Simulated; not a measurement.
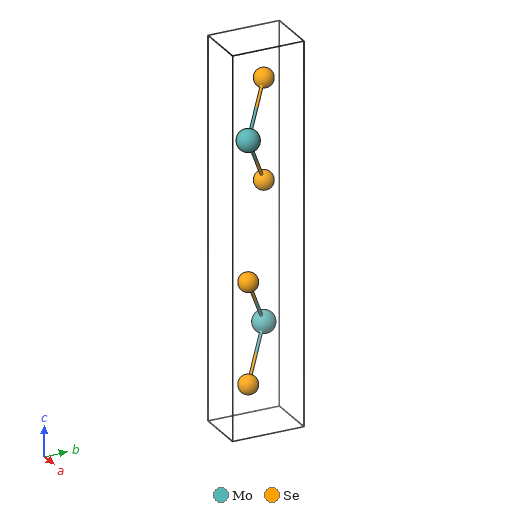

System: MoSe₂, space group P6_3/mmc (No. 194) (cell built by us, not taken from a database). The picture shows the cell.

Structure:
```xyz
6
Lattice="3.2062 0.0000 0.0000 -1.6031 2.7767 0.0000 0.0000 0.0000 12.6952" Properties=species:S:1:pos:R:3 pbc="T T T"
Mo    0.0000    1.8511    3.1738
Mo    1.6031    0.9256    9.5214
Se    1.6031    0.9256    4.8577
Se    1.6031    0.9256    1.4899
Se    0.0000    1.8511   11.2053
Se    0.0000    1.8511    7.8375
```

Method: Born effective charges by linear response at the zone centre, in units of the proton charge, Cartesian axes of the given cell; DFT, r2SCAN, plane waves, PAW. Level: r2SCAN, no spin polarisation.

```
            setting   value
periodic directions       3
         potentials     PAW
        wave cutoff  500 eV
             k mesh   9×9×2
```

Predict the mean Born effective charge of each atom. The cases: Mo 1; Mo 2; Se 1; Se 2; Se 3; Se 4.

Mo 1 and Mo 2 share the largest size, 1.46 e, and the charges add up to 0.00 e. Mo 1 and Mo 2 are equally anisotropic; for Mo 1: its diagonal components run from −1.74 to −0.90 e. The Born charge xx, in e, is −1.735 for Mo 1, −1.735 for Mo 2, 0.867 for Se 1, 0.867 for Se 2, 0.867 for Se 3 and 0.867 for Se 4. The Born charge zz, in e, is −0.903 for Mo 1, −0.903 for Mo 2, 0.451 for Se 1, 0.451 for Se 2, 0.451 for Se 3 and 0.451 for Se 4.

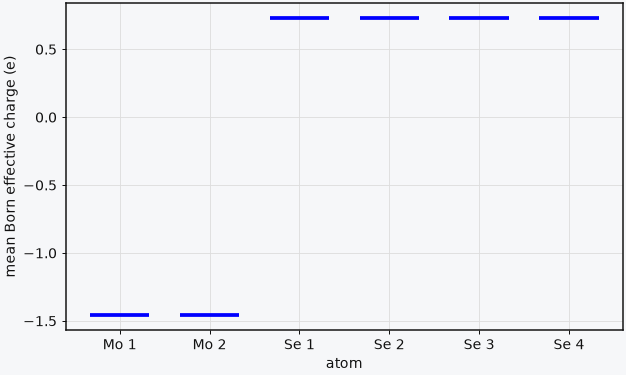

Caveats: empty bands loosely converged; reference bands not vouched for.

Run time: the run behind this (6 atoms in its input) took 93 s of wall time on one NVIDIA H100 GPU, with 2 threads of AMD EPYC 7R13 (Zen 3). The host was shared with other jobs. The program was a development build.
